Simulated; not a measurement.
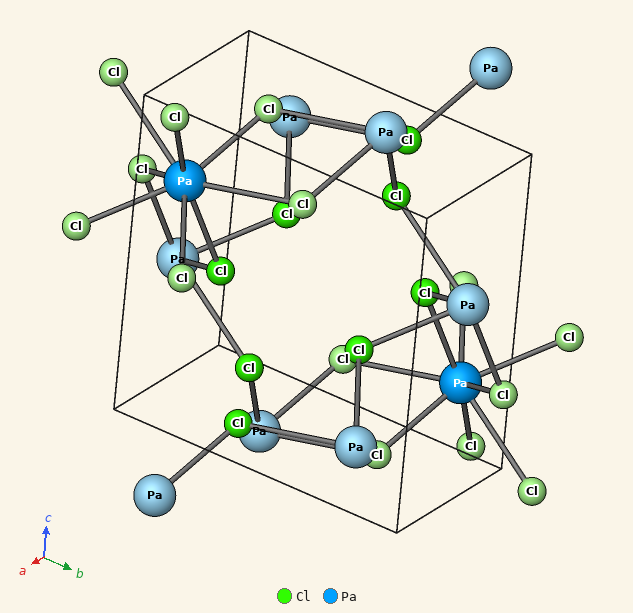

The structure above is drawn in ball-and-stick style and viewed slightly off an axis. The simulation cell is outlined; an atom on or near a face, edge or corner is repeated at each equivalent position. Bonded atoms from the next cells complete the picture, in fainter colours.

```xyz
10
Lattice="-4.2181 4.2181 3.8036 4.2181 -4.2181 3.8036 4.2181 4.2181 -3.8036" Properties=species:S:1:pos:R:3 pbc="T T T"
Cl    4.2181    0.4809    2.3126
Cl    1.6282    2.1090    4.2144
Cl    4.2181    3.7372    2.3126
Cl   -1.6282    2.1090    4.2144
Cl    0.0000    3.7372    1.4910
Cl    5.8463    2.1090   -0.4108
Cl    0.0000    0.4809    1.4910
Cl    2.5899    2.1090   -0.4108
Pa    4.2181   -2.1090    2.8527
Pa    0.0000    6.3271    0.9509
```

Calculation details: unnamed code, DFT, PAW plane waves, PBE; plane waves up to 420 eV, Brillouin-zone sampling on a 6×6×6 mesh, Fermi-Dirac smearing of 0.1 eV, no spin polarisation.

What does a Bader analysis give?

Answer. Pa +2.41 e; Cl -0.60 e.

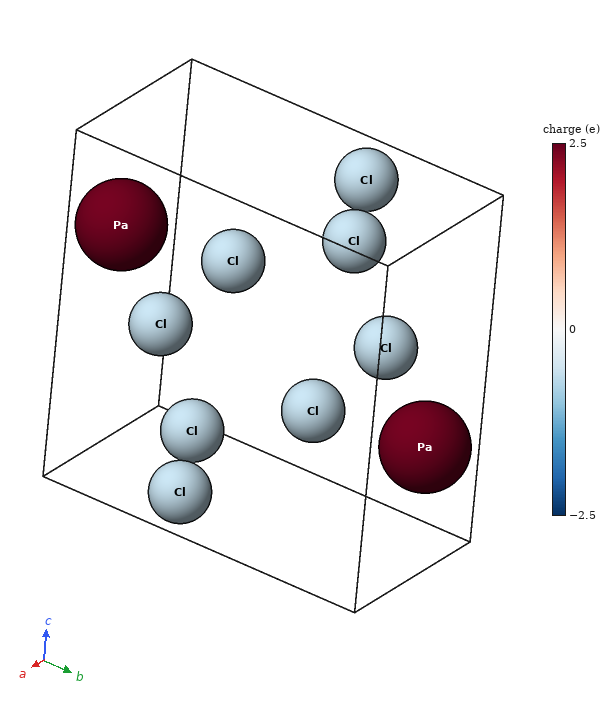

The atoms coloured by those charges.

Provenance: a generated cell, made by putting these elements into a known structure type (the compound may or may not exist in this form); not relaxed. It went into a calculation with the program.

Cost: the run behind this (10 atoms in its input) needed 1.9 min of wall time on one thread (processor not recorded). The program was a development build.
